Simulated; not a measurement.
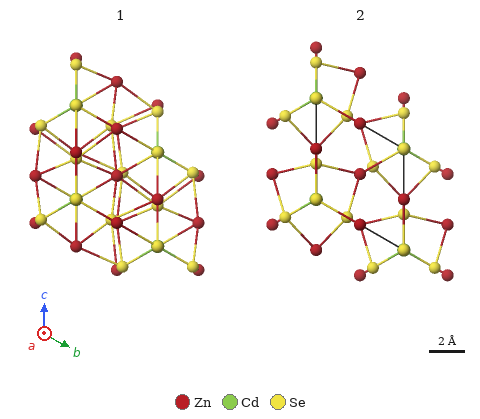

Two geometries of crystalline Zn3CdSe4 (built on the Na3PSe4-217 type type), drawn at one scale. One is the start of a relaxation, the other its converged end. Style: ball-and-stick. Shown: the cell of the calculation, along the a axis.

Computed with DFT, PBEsol, plane waves, PAW. Set-up: plane-wave cutoff 420 eV; k-point mesh 4 × 4 × 4; occupations fermi dirac; smearing width 0.03 eV; no spin polarisation; cell and atoms relaxed; force threshold 0.01 eV/Å; at most 120 steps.

Which one is relaxed?

Structure 1 is the relaxed one. The energy falls by 572 meV per atom in 6 accepted moves (7 points after the start). Largest force component: 3.2 eV/Å at the start, 0.00068 eV/Å at the end. The pressure goes from 4.53 to −0.01 GPa. At 1 point the geometry stayed and the basis and grid were re-selected for the new cell (energy shift of 1.0 meV per atom at most each time). The largest moves relative to the cell, 0.47 Å, are those of Se atoms. Zn and Cd stay in place. The volume changes by −19.7 %, with a = b = c 6.308 → 5.863 Å (−7.0 %). Among the contacts that change: Se–Zn 3.572 → 3.087 Å, Cd–Se 2.226 → 2.535 Å, Se–Zn 2.976 → 2.824 Å. Among the angles between lasting bonds that change: Se–Zn–Se 75.3° → 94.3°, Se–Zn–Se 128.8° → 117.6°, Zn–Se–Cd 87.6° → 78.1°. The space group stays I-43m (No. 217). The run took 31 s on 4 threads of Arm Neoverse V1, with other jobs on the host, peak memory 0.65 GiB.
